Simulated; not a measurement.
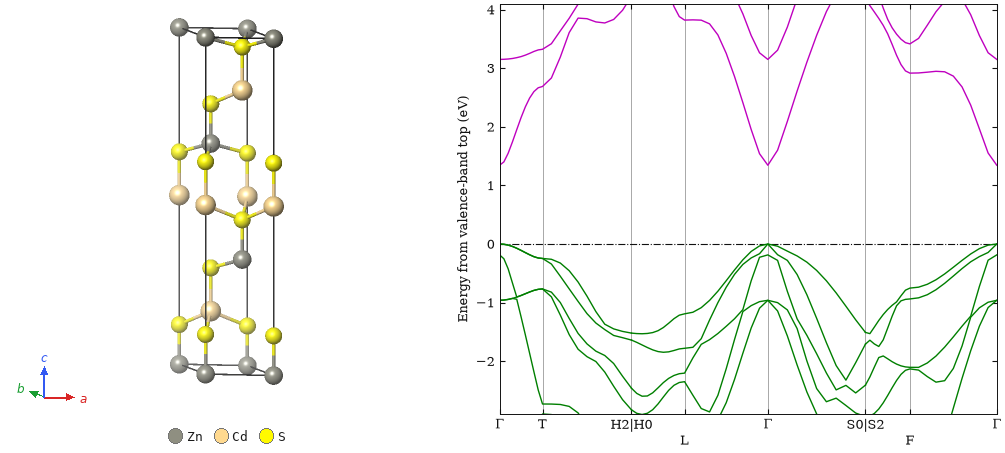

Band structure, beside the structure. Energies are counted from the top of the valence band.

Structure: ZnCdS₂ (ordered alloy on zincblende lattice), space group R3m, 4 atoms in the primitive cell, relaxed with r2SCAN; a = 3.967 Å, c = 19.698 Å (hexagonal axes).

Computed with an electronic-structure code: PBE, built-in PAW set, no spin polarisation, no spin-orbit coupling, 8×8×8 k mesh, 420 eV cutoff.

What does the band structure say about the gap?

Answer. The bands leave a gap. The gap along this path is 1.34 eV and direct: both edges lie at Γ.

How many bands meet at the valence-band top?

Answer. Two bands meet at the valence-band top at Γ: it is doubly degenerate (spin aside). The next level lies only 0.19 eV lower.

LDA, GGA and most meta-GGA functionals understate gaps. The cell was built by a generator and needn't be a form met in nature. In reduced coordinates of the cell that was run, L is (0.5, 0, 0) and F is (0.5, 0.5, 0).

The PBE band structure behind this (4 atoms in its input) took 24 s of wall time on 2 threads of Arm Neoverse N1. Launch command: `dft run input.yaml --threads 2 --pin off --max-ram 2211MiB --backend cpu --events-out ev --progress --plain --runs-dir out`. The host was shared, so the time is rough. The program was a development build.
